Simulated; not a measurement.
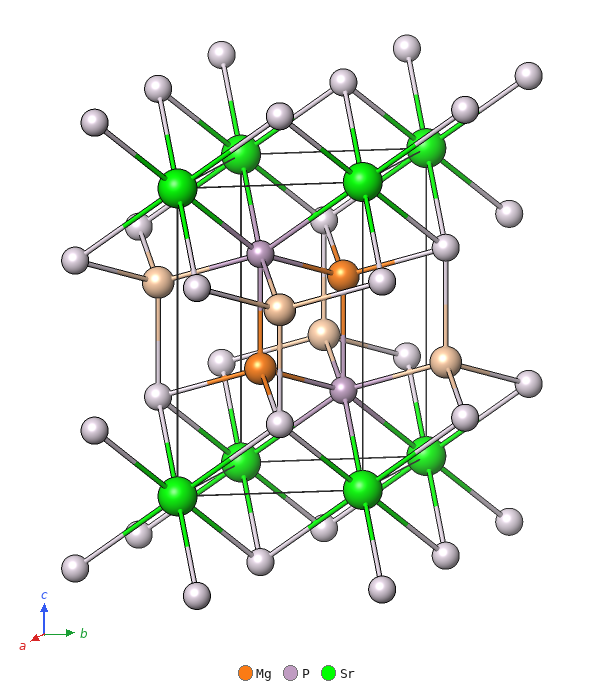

Ball-and-stick representation of a periodic structure, projected slightly off an axis. One simulation cell is outlined, and atoms on its boundary appear in each equivalent place. The first bonded neighbours in the surrounding cells are also shown, in fainter colours.

```xyz
5
Lattice="4.4475 0.0000 0.0000 -2.2238 3.8517 0.0000 0.0000 0.0000 7.4094" Properties=species:S:1:pos:R:3 pbc="T T T"
Mg   -0.0002    2.5679    4.6576
Mg    2.2240    1.2838    2.7519
P    -0.0002    2.5679    1.9050
P     2.2240    1.2838    5.5045
Sr    0.0000    0.0000    0.0000
```

The numbers come from DFT, PAW plane waves, PBE, using plane waves up to 420 eV, a 7×7×4 sampling of the Brillouin zone, Gaussian smearing of 0.015 eV, no spin polarisation.

Q: How charged are the atoms, by the Bader scheme?

A: Sr +1.42 e; Mg +1.53 e; P -2.24 e.

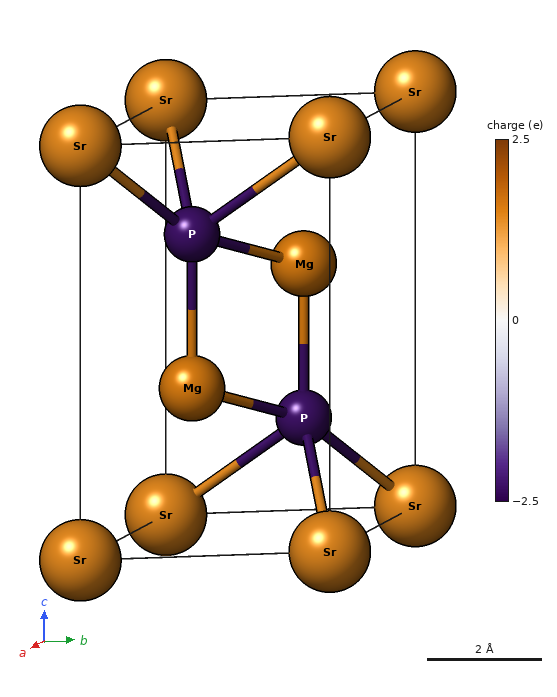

The atoms coloured by those charges.

The model is a generated cell, made by putting these elements into a known structure type (the compound may or may not exist in this form); its atoms and cell weren't optimised. An electronic-structure calculation with the program was run on it.

At this level of theory the cell isn't at rest (stretched, at -4 GPa), so its distances can differ from those at equilibrium, the more so the softer the solid.

Time and hardware: the run behind this (5 atoms in its input) took 48 s of wall time on one thread (processor not recorded). Command: `dft run input.yaml --threads 1 --pin off --max-ram 2560MiB --backend cpu --events-out ev --progress --plain --runs-dir out`. The program was a development build.
